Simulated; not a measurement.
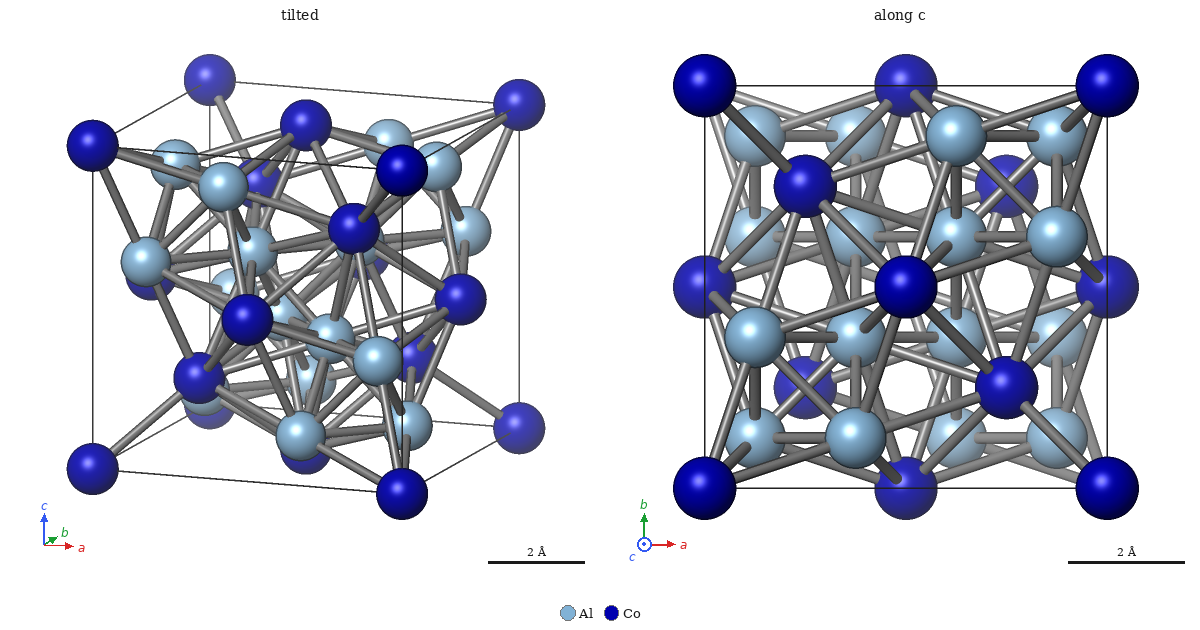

An orthographic ball-and-stick view of the structure, slightly off an axis and along the c axis. The conventional unit cell is drawn as a box.

Al₂Co, space group Fd-3m (No. 227), a = 6.95 Å, b = 6.95 Å, c = 6.95 Å, α = 90.00°, β = 90.00°, γ = 90.00°.

Run with DFT PBE, scalar-relativistic, plane waves, PAW and these settings: a basis cut at 420 eV, k-points about 0.16 Å⁻¹ apart, Gaussian smearing of 0.1 eV, collinear spins. The state is ferromagnetic, in a cell of 6 atoms.

Classify it as metallic or gapped, with the value.

Answer. No gap: in this calculation bands cross the Fermi level.

Would the cell expand or shrink if it could?

Answer. The computed pressure is 0.0 GPa, close to zero.

The starting point was a structure type filled with these elements by a generator (whether the compound takes this form wasn't checked). Earlier steps of the study may have refined or changed the cell and positions. It was the input of a calculation with the program.

The run behind this (6 atoms in its input, 3 SCF iterations) took 2.7 min on one thread of Arm Neoverse V2, with a peak memory of 0.5 GiB. The host was shared with other jobs. The program was a development build.
